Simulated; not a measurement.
System: CuF.

```xyz
4
Lattice="2.7625 0.0000 0.0000 -1.3813 2.3924 0.0000 0.0000 0.0000 6.4020" Properties=species:S:1:pos:R:3 pbc="T T T"
Cu    0.0000    0.0000    0.0000
Cu    0.0000    0.0000    3.2010
F     0.0000    1.5950    1.6005
F     1.3813    0.7975    4.8015
```

Space group P6₃/mmc; started from the NiAs prototype, which need not be the ambient phase; computed pressure about 3 GPa in this cell; computed without spin polarisation.

The calculation used DFT, HSE06, plane waves, PAW.

### What will maps of the valence pseudo-density and electron localisation function show?

Cu–F (2.26 Å): ρ at the midpoint is about 0.27 e/Å³; the ELF is about 0.05 at the midpoint (no localised pair shows between them).

### Metal or insulator at this level of theory?

It is gapped, with a Kohn–Sham gap of 0.87 eV at the computed k-points (the band edges may lie off the mesh, which would make the gap smaller).

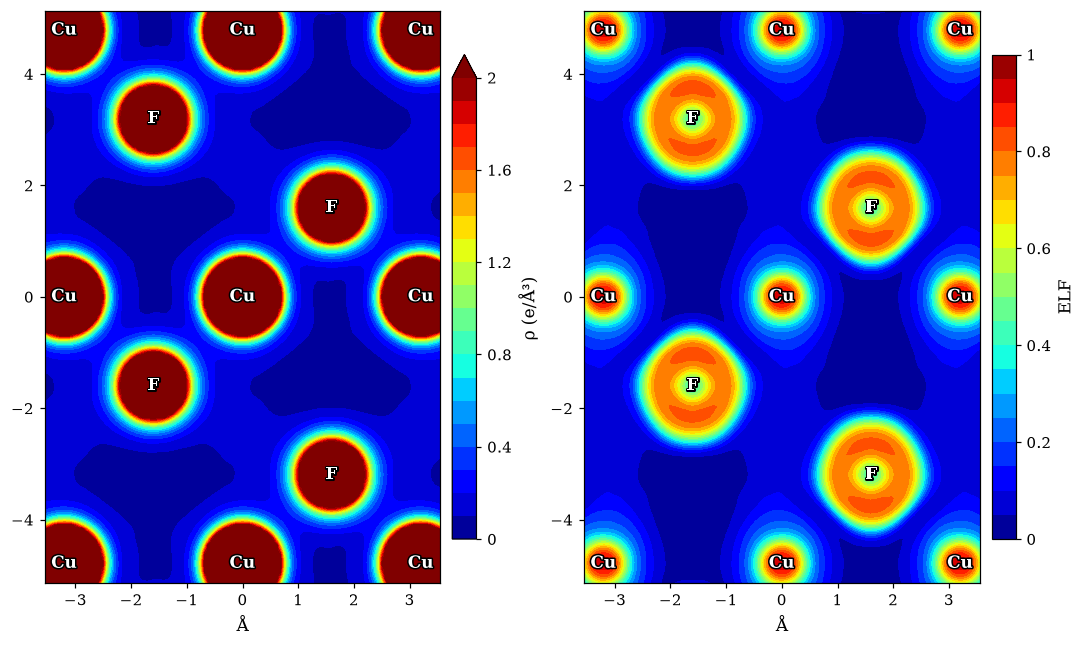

Computed valence pseudo-density and electron localisation function on the (110) plane of the conventional cell, in this order. 

The HSE06 single point behind this (4 atoms in its input) took 7.6 min of wall time on 2 threads of Intel Xeon at 2.5 GHz (Skylake/Cascade Lake), with a peak memory of 1.8 GiB. The host was shared, so the time is rough. The program was a development build.
